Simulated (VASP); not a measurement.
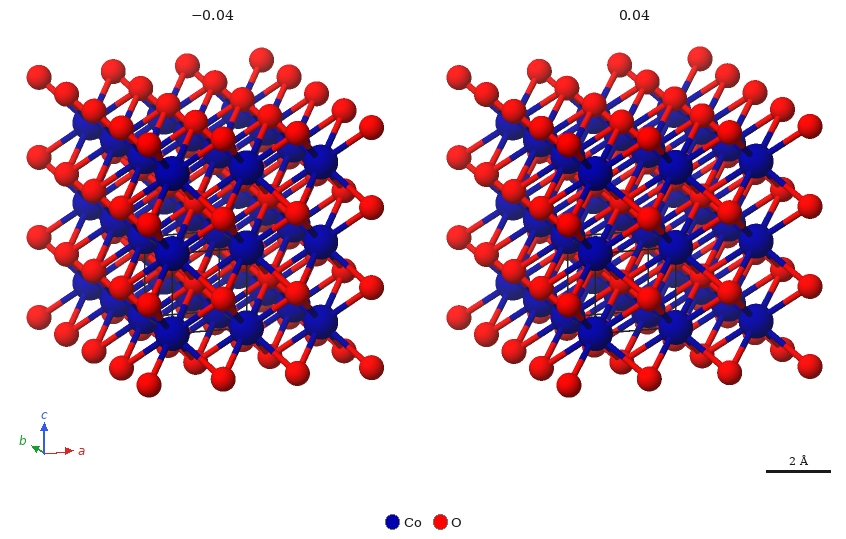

Crystalline CoO (a generated structure, set up in P4/mmm), held at several strains, with the atoms relaxed (per unit of the tabulated number the cell is strained by 1.0 along a). The picture shows the first and the last member. Style: ball-and-stick. Shown: the cell of the calculation, repeated 2 × 3 × 2 with one cell outlined, slightly off an axis.

Computed with VASP 6.6.1: PBE, VASP PAW PBE potentials, recommended. Set-up: plane-wave cutoff 520 eV; k-point mesh 7 × 7 × 7; occupations fermi-dirac; smearing width 0.05 eV; collinear spin.

| strain | energy (meV/atom) |
| --- | --- |
| −0.04 | 46.29 |
| −0.02 | 17.29 |
| −0.01 | ? |
| 0.0 | 0.00 |
| 0.01 | −4.80 |
| 0.02 | −7.33 |
| 0.04 | −6.41 |

Fill in the missing row.

Answer. A parabola through three neighbouring rows (−0.02, 0.0, 0.01) gives, with Lagrange weights, (0.3333)(17.29) + (1.0000)(0.00) + (−0.3333)(−4.80) = 7.36 meV/atom. The calculation gives 7.29 meV/atom. The estimate is 0.07 meV/atom too high. The lowest tabulated energy lies at 0.02, so the unstrained cell isn't a minimum along this strain at this level. From the first member to the last: Co–Co 2.468 → 2.673 Å, Co–O 2.197 → 2.256 Å.

The whole series:

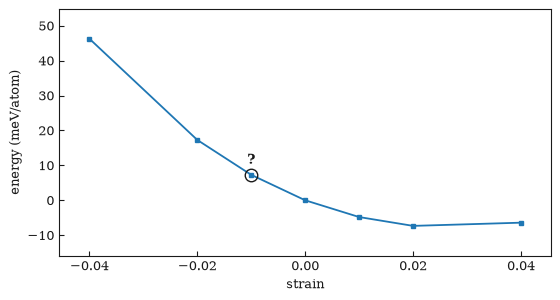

Run times: 7 timed runs behind this (PBE relaxation; inputs of 2 atoms) needed 12 to 17 s of wall time each (median 16 s), on one MPI rank of Intel Xeon Platinum 8488C (Sapphire Rapids). Launch command: `mpirun -np 1 vasp_std > vasp.out`. The hosts were shared, so the times are rough.
